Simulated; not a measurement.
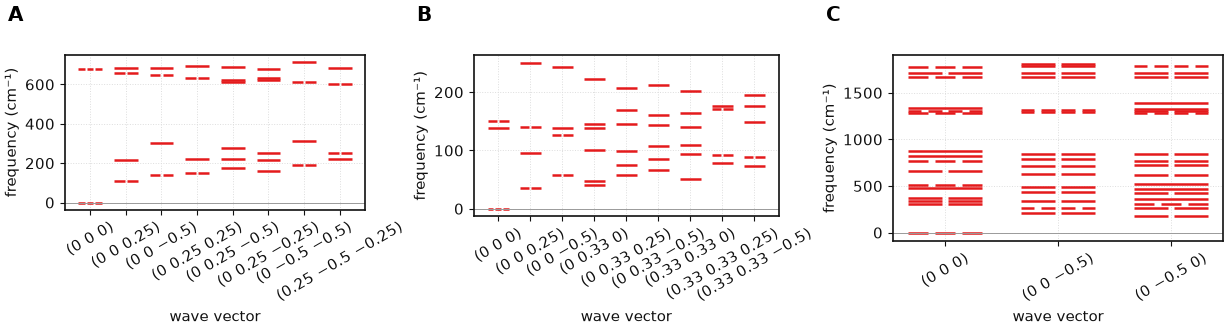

Each panel shows the phonon frequencies at several wave vectors (in fractions of the reciprocal vectors of the given cell) for one of these solids: BAs, F-43m (No. 216), 13.9 Å³/atom; BaS, P-6m2 (No. 187), 32.8 Å³/atom; BeH₂, I-42d (No. 122), 7.0 Å³/atom.

Method: harmonic phonon frequencies at the irreducible points of a q mesh with atoms at rest in the given cell, q in fractions of the reciprocal cell vectors, no long-range term at q = 0, imaginary frequencies are negative, the first points where there are many; plane waves with PAW datasets. Level: PBE, no spin polarisation.

**Which panel belongs to which solid?**

A is BAs (modes from 0.0 to 712.6 cm⁻¹); B is BaS (modes from 0.0 to 250.8 cm⁻¹); C is BeH₂ (modes from 0.0 to 1811.9 cm⁻¹).

For BaS, limits of the calculation: response not fully shown to be converged on the k mesh.

For BeH₂, limits of the calculation: vibrations at or below zero.

Timing: 3 timed runs behind this (PBE phonon) took 4.9 to 9 min of wall time each, on one thread of Arm Neoverse V1 or Arm Neoverse V2. The hosts were shared, so the times are rough. The program was a development build.
